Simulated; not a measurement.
Band-structure calculation, with input and output: AlP

AlP (4 atoms in the cell), computed with DFT, r2SCAN, plane waves, PAW, no spin polarisation.

The structure was built on a prototype by a generator. The geometry comes from this level: r2SCAN (a point of a series of strains). It belongs to a series of runs on one base structure; here: epitaxial_xy strain +3.0%. Figures and captions count atoms from 1; the log counts them from 0 in places.

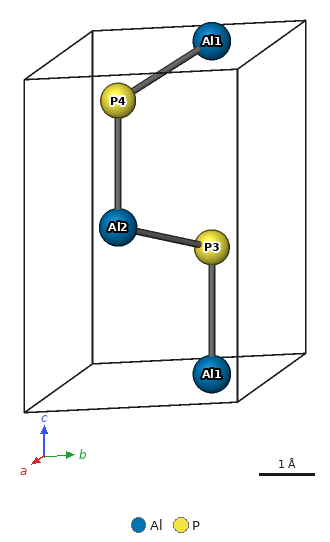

Figure 1. The input geometry (ball-and-stick view of the cell of the calculation, seen slightly off an axis; atoms are numbered from 1 in the order of the input).

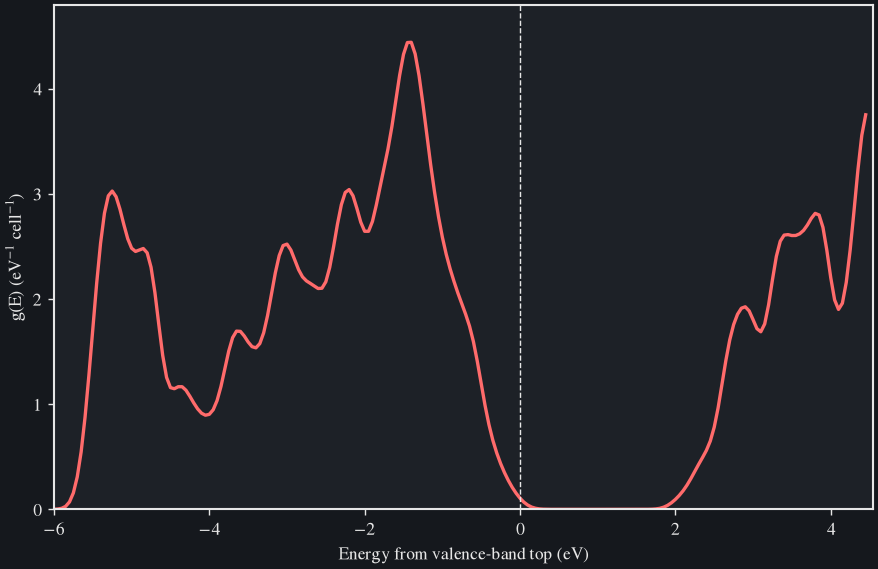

Figure 2. Density of states (the curve is built from the levels of the k mesh with Gaussians 0.3 eV wide, which also blur the band edges), with energies from the valence-band top. There is a gap of 2.03 eV on the k-point mesh. Small ripples come from the finite k-point mesh.

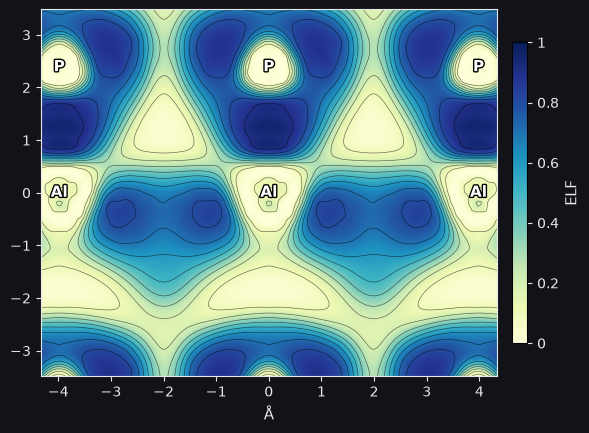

Figure 3. Electron localisation function on the (010) plane of the conventional cell. Atoms in the plane: Al and P. Al–P (2.39 Å): the ELF peaks at about 0.95 between the atoms, which marks a shared electron pair. The fields are those of the smooth PAW valence density.

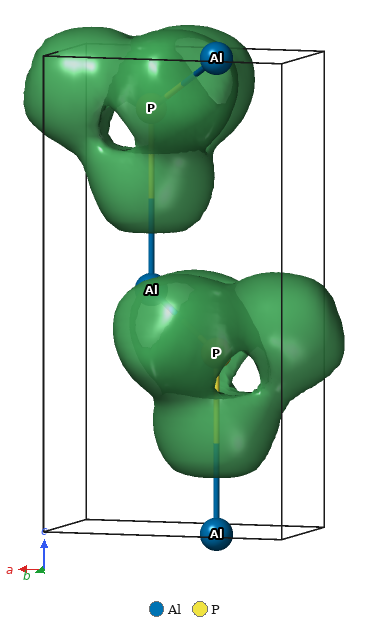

Figure 4. Isosurface of the electron localisation function at 0.75 (green), seen at an oblique angle. Core shells and regions of very low density are left out. Sticks mark near contacts. The outline is the cell set on symmetry axes.

These pictures come from the run below.

Input file:
```yaml
crystal:
  lattice:
    - [3.9825644984, 0.0, 0.0]
    - [-1.9912822492, 3.4490020278, 0.0]
    - [0.0, 0.0, 6.2676832663]
  atoms:
    - { symbol: Al, position: [0.3333333333, 0.6666666667, -0.0028279056] }
    - { symbol: Al, position: [0.6666666667, 0.3333333333, 0.4971720944] }
    - { symbol: P, position: [0.3333333333, 0.6666666667, 0.3778279056] }
    - { symbol: P, position: [0.6666666667, 0.3333333333, 0.8778279056] }
kpoints:
  mp_grid: { grid: [12, 12, 4] }
  band_path:
    path:
      - [0.0, 0.0, 0.0]
      - [0.5, 0.0, 0.0]
      - [0.3333333333, 0.3333333333, 0.0]
      - [0.0, 0.0, 0.5]
      - [0.5, 0.0, 0.5]
      - [0.3333333333, 0.3333333333, 0.5]
      - [0.0, 0.5, 0.0]
    npoints: 1
hamiltonian:
  xc: r2scan
scf:
  occupations: { method: fixed }
  n_extra_bands: 5
output:
  forces: true
  stress: true
  eigenvalues: true
  write_density: true
  write_potential: true
  elf: true
  volumetric_format: npy
```

Launched with:
```bash
dft run input.yaml --threads 4 --pin off --max-ram 4608MiB --backend cpu --events-out ev --progress --plain --runs-dir out
```

Log:
```
scf.n_extra_bands = 5 over 8 filled bands (N_el = 16.0): the run solves 13 bands
Engine: dft, aarch64-unknown-linux-gnu
Pseudopotentials: kind: paw
Pseudopotential: Al, paw, valence charge 3, recommended cutoff 500 eV (meta_gga), Al.paw
Pseudopotential: P, paw, valence charge 5, recommended cutoff 500 eV (meta_gga), P.paw
Functional definition: r2SCAN
  parameter k0 = 0.174
  parameter k1 = 0.065
  parameter a1 = 4.9479
  exchange = r2scan_x(k0 = k0, k1 = k1, a1 = a1)
  correlation = r2scan_c
Crystal: 4 atoms, lattice volume = 86.092 Å³
Basis set: ecut = 500 eV, 2201 PW (Γ), exchange–correlation on 120×120×192 points (64 copies of the dense FFT grid, shifted against one another)
Bands: 13, of which v1, the nominal top of the filled ones, is band 8 counted from 1 (7 counted from 0)
Symmetry: 12 space group operations
Space group: P63mc (ITA 186), of the structure as read, at distance tolerance 4.4e-5 Å
k-points: 57 of 576 (time reversal used)
Non-local potential: Al, projectors of the file, l = 0: 2, l = 1: 2, l = 2: 1
Non-local potential: P, projectors of the file, l = 0: 2, l = 1: 2, l = 2: 2
PAW form: soft (Blöchl's): semilocal exchange-correlation on the pseudo side does not see the compensation charge
PAW frozen core: Al, regenerated for the run's functional (the file was generated under x = pbe(κ = 0.804, μ = 0.2195149727645171), c = pbe(β = 0.06672455060314922))
PAW frozen core: P, regenerated for the run's functional (the file was generated under x = pbe(κ = 0.804, μ = 0.2195149727645171), c = pbe(β = 0.06672455060314922))
PAW one-centre angular grid: Al, 302 points (default); XC on 160 Gauss nodes
PAW one-centre angular grid: P, 302 points (default); XC on 160 Gauss nodes
Initial density: superposition of atomic densities (neutral atoms: chi_scale 0, normalization atom), corrected by the library's trained network
Initial wavefunctions: pseudopotential atomic-orbital guess
Functional: x = r2scan, c = r2scan; τ floored in thin density (d = 2e-4 eV/Å³)
SCF iter   1: F=—  HF=-2601.969150 eV  |F-HF|=—  |Δ(HF+E_count)|=         —  Δρ=3.01e-3  dr2=6.95e-3  dr2_τ=2.18e-2  ethr=1.77e-3  ⟨swp⟩=5.4  Hψ=4491  notcnv=0  defer=158
preconditioner: auto → none  [insulator: Δε(μ)=1.981 eV  Ē_g=9.226 eV  n_scr=10 (ndim 8)  ℏωp=16.0 eV  f_vac=0.000  ε∞_Penn≈4.0]
SCF iter   2: F=—  HF=-2602.023430 eV  |F-HF|=—  |Δ(HF+E_count)|=   5.43e-2  Δρ=1.95e-3  dr2=3.08e-3  dr2_τ=3.64e-5  ethr=4.34e-5  ⟨swp⟩=3.5  Hψ=2001  notcnv=0  defer=170
SCF iter   3: F=—  HF=-2602.024015 eV  |F-HF|=—  |Δ(HF+E_count)|=   5.85e-4  Δρ=1.05e-3  dr2=1.79e-3  dr2_τ=2.83e-5  ethr=1.93e-5  ⟨swp⟩=2.5  Hψ=1298  notcnv=0  defer=170
SCF iter   4: F=—  HF=-2602.023546 eV  |F-HF|=—  |Δ(HF+E_count)|=   4.69e-4  Δρ=2.68e-4  dr2=1.09e-4  dr2_τ=6.46e-7  ethr=1.12e-5  ⟨swp⟩=2.5  Hψ=1178  notcnv=0  defer=169
SCF iter   5: F=—  HF=-2602.023533 eV  |F-HF|=—  |Δ(HF+E_count)|=   1.25e-5  Δρ=8.83e-5  dr2=1.04e-5  dr2_τ=5.06e-8  ethr=6.79e-7  ⟨swp⟩=2.0  Hψ=1192  notcnv=0  defer=169
SCF iter   6: F=—  HF=-2602.023535 eV  |F-HF|=—  |Δ(HF+E_count)|=   1.39e-6  Δρ=2.37e-5  dr2=7.43e-7  dr2_τ=2.49e-9  ethr=6.51e-8  ⟨swp⟩=2.6  Hψ=1159  notcnv=0  defer=159
SCF iter   7: F=-2602.023535 eV  HF=-2602.023535 eV  |F-HF|=1.01e-8  |Δ(HF+E_count)|=   3.59e-8  Δρ=5.47e-6  dr2=4.21e-8  dr2_τ=2.11e-10  ethr=6.25e-10  ⟨swp⟩=16.3  Hψ=8466  notcnv=0
SCF 1 converged in 7 iterations: F = -2602.023535 eV  dr2 = 4.21e-8
  greatest PAW one-centre occupation: 0.775 electrons in one spin orbital (limit 2), on the P atom at site 3 (counted from 0), in its partial waves of l = 0
NSCF: frozen V_eff on 7 k-points
SCF converged after 7 iterations
Free energy (F): -2602.023535 eV
Harris-Foulkes:  -2602.023535 eV  (|F-HF|=1.01e-8)
Internal energy: -2602.023535 eV  (E = F + TS)
E sigma→0 (E₀):  -2602.023535 eV
Fermi energy:    4.553479 eV
--- Per-component energies (eV) ---
  E_band       = -1.612314
  E_kinetic    = 185.001610
  E_local      = -172.995537  (includes V_loc(G=0)·N_el)
  E_nonlocal   = 85.760190
  E_hartree    = 53.291762
  E_xc         = -190.056995
  E_vxc        = -191.678324  (∫ρ·V_xc dr)
  E_paw        = -2097.784922  (= ΣΔE_a)
  E_vpaw       = -22.408288  (= ΣTr[D̂ρ^β])
  E_aug_tail   = -0.000000  (compensation charges beyond the density's cutoff)
  E_vtau       = 8.126076  (kinetic-family band-sum trace: ∫τ·v_τ [+ j·A + Jᵃ·Aᵃ] dr)
  E_ewald      = -464.937742
  E_core_change = -0.301900  (= ΣΔE_core)
  E_smearing   = -0.000000  (= −TS)
  E_closure    = 0.000000  (closes the sum)
  Σ components = -2602.023535   (vs F -2602.023535, Δ=0.00e0)
--- Forces (eV/Å), atoms counted from 1 ---
  atom   1  Al    -0.00000000    -0.00000000     0.00080432
  atom   2  Al    -0.00000000     0.00000000     0.00080432
  atom   3  P      0.00000000    -0.00000000    -0.00079423
  atom   4  P     -0.00000000     0.00000000    -0.00079423
  max |Σ_I F_I| component: 2.02e-5 eV/Å
--- Stress (GPa, compression-positive) ---
       -5.588300       0.000000       0.000000
        0.000000      -5.588300       0.000000
        0.000000       0.000000       0.026786
  P = ⅓ Tr σ = -3.7166 GPa (-37.166 kbar)
--- Band table (eV; the first three rows and the last of 57) ---
  k-point 0: bands = ["-7.3287", "-5.5597", "-0.9922", "3.3250", "3.3250", "4.3803", "4.3803", "4.5535", "6.7675", "8.0364", "8.8482", "8.8482", "9.8988"]
  k-point 1: bands = ["-7.1460", "-5.9464", "-0.2601", "3.3711", "3.4545", "3.4545", "4.1945", "4.1945", "7.0150", "8.4461", "8.9594", "8.9594", "10.0468"]
  k-point 2: bands = ["-6.6330", "-6.6330", "1.4174", "1.4174", "3.7971", "3.7971", "3.7971", "3.7971", "7.7094", "7.7094", "9.3949", "9.3949", "9.3949"]
  k-point 56: bands = ["-5.2472", "-5.2472", "-0.8061", "-0.8061", "1.1155", "1.1155", "3.4032", "3.4032", "8.1424", "8.1424", "9.8173", "9.8173", "11.5203"]
```

File bands.tsv:
```
# k_distance	band_0	band_1	band_2	band_3	band_4	band_5	band_6	band_7	band_8	band_9	band_10	band_11	band_12
# fermi_ev = 4.553479
# lock_threshold_ev = 1e-6
# [0, 0, 0] at k_distance = 0.000000
# [0.5, 0, 0] at k_distance = 0.910870
# [0.3333333333, 0.3333333333, 0] at k_distance = 1.436761
# [0, 0, 0.5] at k_distance = 2.601872
# [0.5, 0, 0.5] at k_distance = 3.512742
# [0.3333333333, 0.3333333333, 0.5] at k_distance = 4.038633
# [0, 0.5, 0] at k_distance = 4.765132
# levels_relative_to = fermi_ev
# free_energy_ev = -2602.023535
# largest_residual_norms_ev = 8.350e-4 9.475e-4 9.988e-4 1.164e-3 4.806e-4 4.616e-4 8.091e-4 5.175e-4 1.417e-3 3.307e-3 1.732e-3 1.822e-3 1.757e-3
0.000000	-11.882133	-10.113139	-5.545671	-1.228440	-1.228440	-0.173195	-0.173195	0.000000	2.214059	3.482943	4.294738	4.294738	5.345337
0.910870	-10.369501	-9.643679	-5.382871	-4.460644	-3.524474	-2.417086	-2.016991	-0.944796	2.028908	3.733680	4.400221	4.952033	7.077887
1.436761	-9.857511	-9.857511	-4.656272	-4.656272	-4.139542	-2.628294	-2.628294	-2.354097	2.660986	6.261390	6.340448	6.340448	6.892940
2.601872	-11.186430	-11.186430	-3.136070	-3.136070	-0.756364	-0.756364	-0.756364	-0.756364	3.155955	3.155955	4.841449	4.841449	4.841449
3.512742	-9.992956	-9.992956	-5.524652	-5.524652	-1.809569	-1.809569	-1.560861	-1.560861	2.618874	2.618874	3.689416	3.689416	7.396671
4.038633	-9.800699	-9.800699	-5.359571	-5.359571	-3.438011	-3.438011	-1.150327	-1.150327	3.588901	3.588901	5.263852	5.263852	6.966825
4.765132	-10.369501	-9.643679	-5.382871	-4.460644	-3.524474	-2.417086	-2.016991	-0.944796	2.028908	3.733680	4.400221	4.952033	7.077887
```

File rho_z.tsv:
```
# z_ang	rho[e/angstrom^3]
# format = dft-planar-average/11
# lattice	3.982564498	0.000000000	0.000000000
# lattice	-1.991282249	3.449002028	0.000000000
# lattice	0.000000000	0.000000000	6.267683266
# sites	4
# site	13	0.000000000	2.299334685	-0.017724417
# site	13	1.991282249	1.149667343	3.116117217
# site	15	0.000000000	2.299334685	2.368105641
# site	15	1.991282249	1.149667343	5.501947275
0.000000	2.157947e-1
0.130577	1.792415e-1
0.261153	1.472477e-1
0.391730	1.229449e-1
0.522307	1.069040e-1
0.652884	9.781078e-2
0.783460	9.378689e-2
0.914037	9.369758e-2
1.044614	9.749973e-2
1.175191	1.057407e-1
1.305767	1.190779e-1
1.436344	1.377547e-1
1.566921	1.608143e-1
1.697498	1.853613e-1
1.828074	2.073349e-1
1.958651	2.246276e-1
2.089228	2.390847e-1
2.219804	2.541139e-1
2.350381	2.703825e-1
2.480958	2.849952e-1
2.611535	2.938082e-1
2.742111	2.926967e-1
2.872688	2.784341e-1
3.003265	2.511848e-1
3.133842	2.157947e-1
3.264418	1.792415e-1
3.394995	1.472477e-1
3.525572	1.229449e-1
3.656149	1.069040e-1
3.786725	9.781078e-2
3.917302	9.378689e-2
4.047879	9.369758e-2
4.178456	9.749973e-2
4.309032	1.057407e-1
4.439609	1.190779e-1
4.570186	1.377547e-1
4.700762	1.608143e-1
4.831339	1.853613e-1
4.961916	2.073349e-1
5.092493	2.246276e-1
5.223069	2.390847e-1
5.353646	2.541139e-1
5.484223	2.703825e-1
5.614800	2.849952e-1
5.745376	2.938082e-1
5.875953	2.926967e-1
6.006530	2.784341e-1
6.137107	2.511848e-1
```

File v_z.tsv:
```
# z_ang	v_es[eV]	v_tot[eV]
# format = dft-planar-average/11
# xc	r2scan
# density_cutoff_ev	2000
# datasets	Al=:simpson_from_first_knot:soft:shift=0	P=:simpson_from_first_knot:soft:shift=0
# lattice	3.982564498	0.000000000	0.000000000
# lattice	-1.991282249	3.449002028	0.000000000
# lattice	0.000000000	0.000000000	6.267683266
# sites	4
# site	13	0.000000000	2.299334685	-0.017724417
# site	13	1.991282249	1.149667343	3.116117217
# site	15	0.000000000	2.299334685	2.368105641
# site	15	1.991282249	1.149667343	5.501947275
0.000000	7.653656e-1	-9.993724e0
0.130577	1.673864e0	-8.459536e0
0.261153	2.313400e0	-7.144578e0
0.391730	2.916578e0	-5.756208e0
0.522307	3.652787e0	-4.298595e0
0.652884	4.605115e0	-2.699058e0
0.783460	5.673468e0	-1.331112e0
0.914037	6.623665e0	-4.850091e-1
1.044614	7.270319e0	2.732977e-2
1.175191	7.578761e0	3.184842e-1
1.305767	7.554810e0	8.065473e-2
1.436344	7.172181e0	-6.914912e-1
1.566921	6.319121e0	-1.929536e0
1.697498	4.875741e0	-3.911375e0
1.828074	2.947811e0	-6.326389e0
1.958651	8.464476e-1	-8.930428e0
2.089228	-1.113933e0	-1.139499e1
2.219804	-2.768671e0	-1.349775e1
2.350381	-4.004159e0	-1.507537e1
2.480958	-4.631095e0	-1.595346e1
2.611535	-4.472223e0	-1.591319e1
2.742111	-3.542016e0	-1.501411e1
2.872688	-2.098730e0	-1.352704e1
3.003265	-5.422493e-1	-1.174632e1
3.133842	7.653656e-1	-9.993724e0
3.264418	1.673864e0	-8.459536e0
3.394995	2.313400e0	-7.144578e0
3.525572	2.916578e0	-5.756208e0
3.656149	3.652787e0	-4.298595e0
3.786725	4.605115e0	-2.699058e0
3.917302	5.673468e0	-1.331112e0
4.047879	6.623665e0	-4.850091e-1
4.178456	7.270319e0	2.732977e-2
4.309032	7.578761e0	3.184842e-1
4.439609	7.554810e0	8.065473e-2
4.570186	7.172181e0	-6.914912e-1
4.700762	6.319121e0	-1.929536e0
4.831339	4.875741e0	-3.911375e0
4.961916	2.947811e0	-6.326389e0
5.092493	8.464476e-1	-8.930428e0
5.223069	-1.113933e0	-1.139499e1
5.353646	-2.768671e0	-1.349775e1
5.484223	-4.004159e0	-1.507537e1
5.614800	-4.631095e0	-1.595346e1
5.745376	-4.472223e0	-1.591319e1
5.875953	-3.542016e0	-1.501411e1
6.006530	-2.098730e0	-1.352704e1
6.137107	-5.422493e-1	-1.174632e1
```

Key numbers:

| quantity | value |
| --- | --- |
| outcome | converged |
| space group (tolerance 0.01 Å) | P6₃mc (186) |
| electrons treated | 16 |
| free energy | −2602.0235 eV |
| Fermi energy | 4.553 eV |
| gap on the k-point mesh | 2.03 eV |
| pressure | −3.72 GPa |
| largest force (length of the vector) | 0.001 eV/Å |
| hardware | 4 threads of Arm Neoverse N1, 98 GiB of memory available, shared host |
| wall time | 11 s (CPU time 43 s) |
| peak memory | 0.5 GiB |
